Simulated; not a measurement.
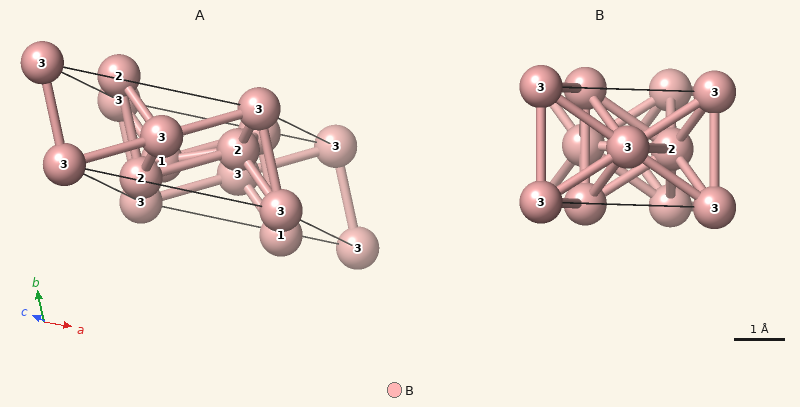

Two geometries of crystalline B (a generated structure, set up in P-1) (coarse preliminary run), drawn at one scale. One is the start of a relaxation, the other its converged end. The picture is a ball-and-stick view of the larger cell on standard axes (2 times the calculation's cell), seen along the c axis.

These are results of DFT PBE, scalar-relativistic, plane waves, PAW, not measurements. Set-up: plane-wave cutoff 420 eV; k-point mesh 8 × 8 × 4; occupations gaussian; smearing width 0.1 eV; no spin polarisation; cell and atoms relaxed; force threshold 0.04 eV/Å; at most 70 steps.

### Which one is relaxed?

Structure A is the relaxed one. The largest moves relative to the cell, 0.25 Å, are those of B1 and B2. B1 goes roughly along −b. Cell: a 3.719 → 4.982 Å (+34.0 %), b 2.344 → 2.137 Å (−8.8 %), c 5.598 → 5.684 Å (+1.5 %), α 90.1° → 70.9°, β 108.7° → 132.6°, γ 91.7° → 115.4°. Volume −13.1 %. Near-neighbour distances that change, for instance: B1–B1 2.227 → 3.104 Å, B1–B2 2.164 → 2.760 Å, B1–B3 2.357 → 2.822 Å, B1–B2 (another image) 2.189 → 1.737 Å. The space group (tolerance 0.01 Å) goes from P-1 (No. 2) to C2/m (No. 12). After 30 accepted moves (35 points after the start) the energy has fallen by 1134 meV per atom. The largest force component goes from 0.62 to 0.00065 eV/Å. The pressure goes from −35.83 to 0.01 GPa. The line search rejected the trial steps at points 28, 30 of the run, counted from 0. At 3 points the geometry stayed and the basis and grid were re-selected for the new cell (energy shift of 17.5 meV per atom at most each time).

Timing: the PBE cell relaxation behind this (3 atoms in its input) took 2.6 min (wall time) on one thread of Intel Xeon at 2.5 GHz (Skylake/Cascade Lake), with a peak memory of 0.37 GiB. Command: `dft run input.yaml --threads 1 --pin off --max-ram 2560MiB --backend cpu --events-out ev --progress --plain --runs-dir out`. The host was shared, and the program was a development build.
